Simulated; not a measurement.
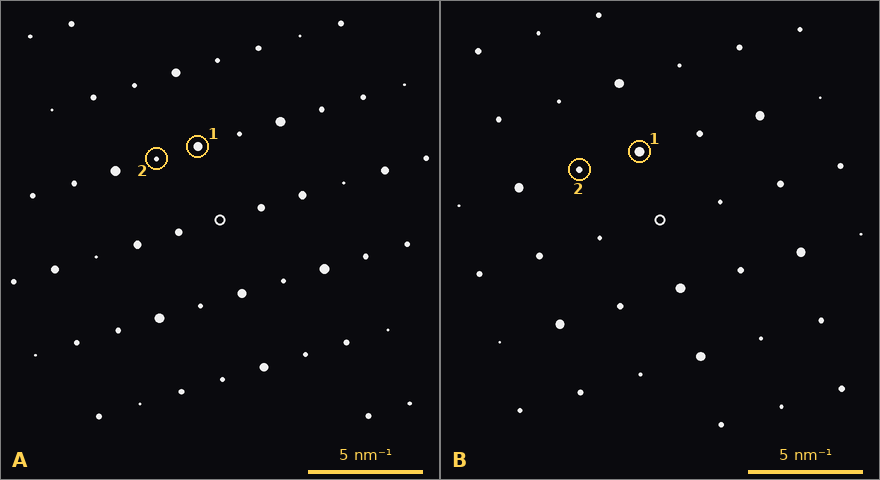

Kinematic electron diffraction patterns (120 kV, B = 0.5 Å², same scale) along [110] of the run's own cell, for the start and the end of one relaxation of SrO with DFT PBE, scalar-relativistic, plane waves, PAW. k mesh 8×8×6. The start is a generated model structure, and the relaxation ends in the nearest stationary point of its symmetry, not necessarily the ground state. Spot 1 is -1 1 0 and spot 2 is -1 1 1 in both.

Start structure:

```yaml
crystal:
  lattice:
    - [4.16510, 0.00000, 0.00000]
    - [0.00000, 4.16510, 0.00000]
    - [0.00000, 0.00000, 5.24837]
  atoms:
    - { symbol: Sr, position: [0.50000, 0.00000, 0.23680] }
    - { symbol: Sr, position: [0.00000, 0.50000, 0.76320] }
    - { symbol: O, position: [0.00000, 0.00000, 0.00000] }
    - { symbol: O, position: [0.50000, 0.50000, 0.00000] }
```

Which pattern belongs to the start structure, and which to the relaxed one?

Answer. A is the start: its cell gives d(1) = 2.945 Å, d(2) = 2.568 Å and an angle of 29.3°. B is the relaxed structure, with d(1) = 3.172 Å (+7.7 %), d(2) = 2.379 Å (-7.4 %) and 41.4°.

Name reflections whose intensity changes strongly on relaxation.

Answer. 0 0 1 goes from 28 to 3.6 % of the strongest spot; 1 -1 -1 goes from 4.5 to 20 % of the strongest spot; 0 0 2 goes from 51 to 25 % of the strongest spot.

Summarise the relaxation behind the change.

Answer. The volume changed by -20.5 % to 18.10 Å³ an atom; with the mean shift removed, the atoms moved by up to 0.12 Å relative to the cell; the space group stayed P4/nmm (No. 129); the free energy fell by 360 meV an atom. Relaxed cell: a = 4.486 Å, b = 4.486 Å, c = 3.597 Å, α = 90.00°, β = 90.00°, γ = 90.00°.

The PBE cell relaxation behind this (4 atoms in its input) took 54 s of wall time on 2 threads of Arm Neoverse V1, with a peak memory of 0.4 GiB. Launch command: `dft run input.yaml --threads 2 --pin off --max-ram 2662MiB --backend cpu --events-out ev --progress --plain --runs-dir out`. The host was shared, and the program was a development build.
